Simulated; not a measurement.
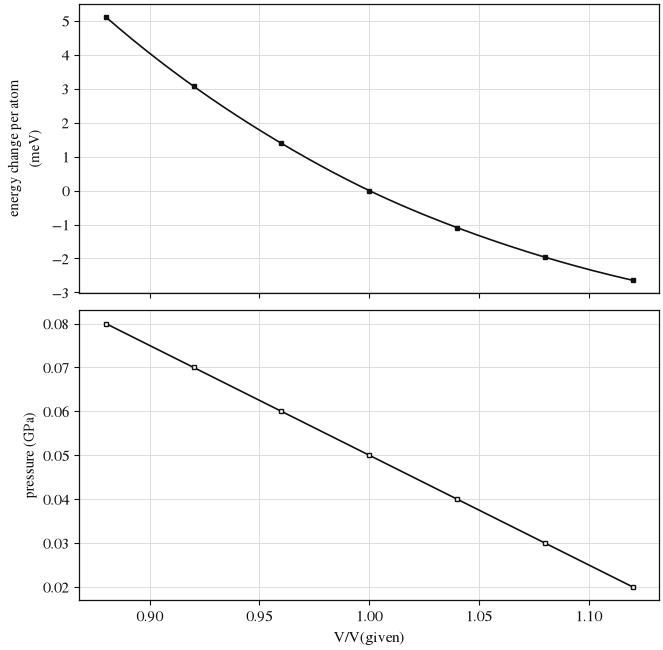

Method: plane-wave DFT, scalar-relativistic PAW made under PBE with cores redone for the functional, no dispersion; the given relaxed cell is scaled uniformly, energy at zero smearing counts from the unscaled cell, pressure at the given Fermi-Dirac smearing is positive in compression. Level: revPBE, no spin polarisation.

wave cutoff 420 eV; smearing width 0.1 eV; k mesh 8×8×8.

Cell as given: a = 5.358 Å, b = 5.358 Å, c = 5.358 Å, α = 60.00°, β = 60.00°, γ = 60.00°; 1 atom.

**Figure.** Energy change per atom and pressure against V/V(given) for Hg, space group Fm-3m (No. 225).

V(given) is 108.76 Å³/atom.

The energy change per atom falls from 5.11 meV at V/V(given) 0.88 to −2.64 meV at 1.12. The pressure falls from 0.08 GPa at V/V(given) 0.88 to 0.02 GPa at 1.12.

Keep in mind: no dispersion: the cell expands far past the measured one; the volumes run don't bracket the minimum of the energy, so any equilibrium value is extrapolated.

Time and hardware: 7 timed runs behind this (revPBE equation of state) took 0.7 to 0.93 s of wall time each (median 0.82 s), on 2 threads of Intel Xeon Platinum 8559C (Emerald Rapids). The hosts were shared, so the times are rough. The program was a development build.
